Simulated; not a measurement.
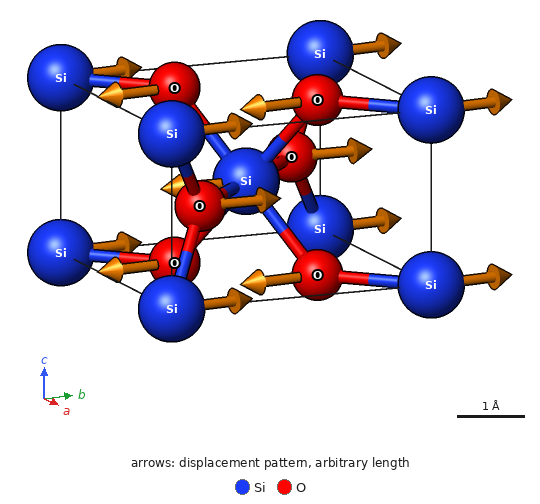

One vibrational mode of a crystal of SiO₂ (a generated structure) at the zone centre. The orange arrows are the displacements of the atoms (eigenvector over the root of the mass), of arbitrary overall length and sign. Style: ball-and-stick. Shown: the cell of the calculation, slightly off an axis.

Level of theory: DFT PBE, scalar-relativistic, plane waves, PAW.

Input
```yaml
crystal:
  lattice:
    - [4.2361267054, 0.0, 0.0]
    - [0.0, 4.2361267054, 0.0]
    - [0.0, 0.0, 2.6904580793]
  atoms:
    - { symbol: Si, position: [0.5, 0.5, 0.5] }
    - { symbol: Si, position: [0.0, 0.0, 0.0] }
    - { symbol: O, position: [0.1930160627, 0.8069839373, 0.5] }
    - { symbol: O, position: [0.3069839373, 0.3069839373, 0.0] }
    - { symbol: O, position: [0.8069839373, 0.1930160627, 0.5] }
    - { symbol: O, position: [0.6930160627, 0.6930160627, 0.0] }
basis:
  ecutwfc: 420
kpoints:
  mp_grid: { grid: [6, 6, 8] }
hamiltonian:
  xc: pbe
scf:
  occupations: { method: fixed }
output:
  eigenvalues: true
phonons:
  method: dfpt
  dielectric: true
  rigid_motions: translations
  eigenvectors: true
  qmesh: [2, 2, 4]
  temperatures: { t_max: 1000, t_step: 100 }
  qpath:
    path:
      - [[0.0, 0.0, 0.0], [0.0, 0.5, 0.0], [0.5, 0.5, 0.0], [0.0, 0.0, 0.0], [0.0, 0.0, 0.5], [0.0, 0.5, 0.5], [0.5, 0.5, 0.5], [0.0, 0.0, 0.5]]
      - [[0.0, 0.5, 0.0], [0.0, 0.5, 0.5]]
      - [[0.5, 0.5, 0.0], [0.5, 0.5, 0.5]]
    npoints: 8
```

Run as
```bash
dft run input.yaml --threads 1 --pin off --max-ram 2560MiB --backend cpu --events-out ev --progress --plain --runs-dir out
```

Frequencies are those without the non-analytic (LO–TO) term.

Give the symmetry, activity and frequency of this mode.

Answer. This is the E_u mode (doubly degenerate; one member of the set is drawn) at 532 cm⁻¹, optical level 4 of 11, counted from below, infrared-active by symmetry. The kinetic energy is shared as O 54 %, Si 46 %. Its infrared intensity is 2.1 (D/Å)²/amu for the set.

The PBE phonon run behind this took 12 min of wall time on one thread of AMD EPYC 7R43 (Zen 3), with a peak memory of 0.94 GiB. The host was shared with other jobs. The program was a development build.
